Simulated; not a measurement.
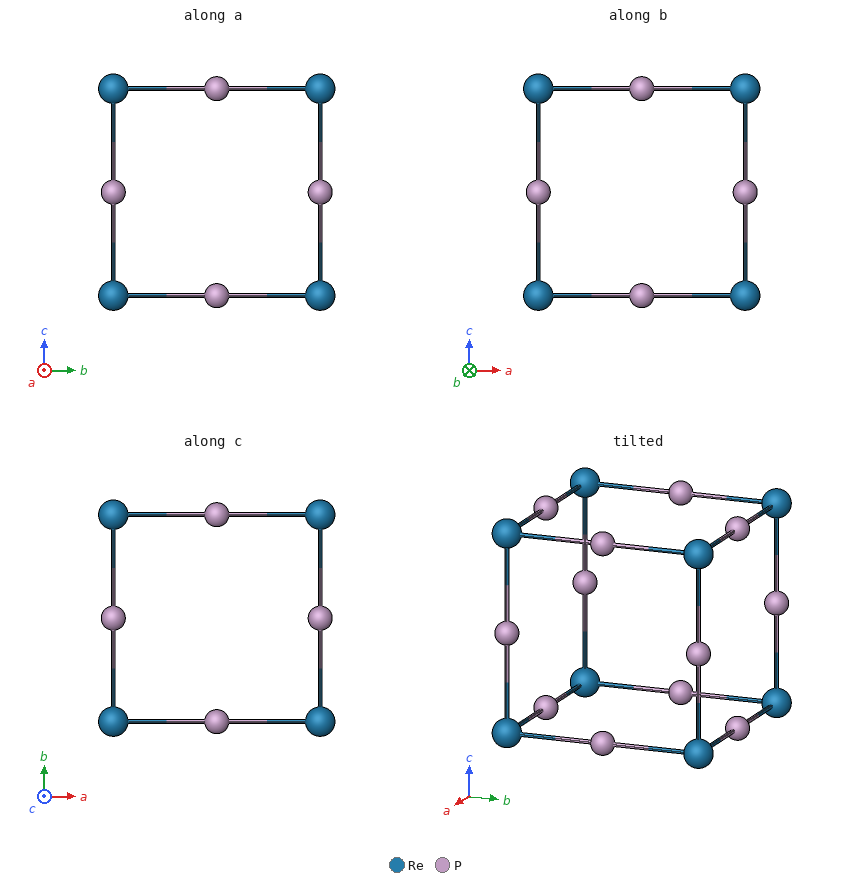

Ball-and-stick drawing of the structure, looking along the a axis, along the b axis, along the c axis and slightly off an axis. The edges of the conventional unit cell are marked.

Lattice parameters: a = 4.6493 Å, b = 4.6493 Å, c = 4.6493 Å, α = 90.000°, β = 90.000°, γ = 90.000°.

Set out the cell and atoms as a CIF with its space group and independent sites.

```cif
data_structure
_symmetry_space_group_name_H-M 'P m -3 m'
_symmetry_Int_Tables_number 221
_cell_length_a 4.6493
_cell_length_b 4.6493
_cell_length_c 4.6493
_cell_angle_alpha 90.000
_cell_angle_beta 90.000
_cell_angle_gamma 90.000
_cell_volume 100.50
loop_
_atom_site_label
_atom_site_type_symbol
_atom_site_symmetry_multiplicity
_atom_site_Wyckoff_symbol
_atom_site_fract_x
_atom_site_fract_y
_atom_site_fract_z
_atom_site_occupancy
Re1 Re 1 a 0.0000 0.0000 0.0000 1
P1 P 3 d 0.5000 0.0000 0.0000 1
```

The model was built from a structure type filled with these elements by a generator (whether the compound takes this form wasn't checked). The final geometry of a relaxation with DFT PBE, scalar-relativistic, plane waves, PAW is shown.

Time and hardware: the PBE cell relaxation behind this (4 atoms in its input) took 20 s on one thread of Arm Neoverse V1, with a peak memory of 0.4 GiB. The command was `dft run input.yaml --threads 1 --pin off --max-ram 2560MiB --backend cpu --events-out ev --progress --plain --runs-dir out`. The host was shared, so the time is rough. The program was a development build.
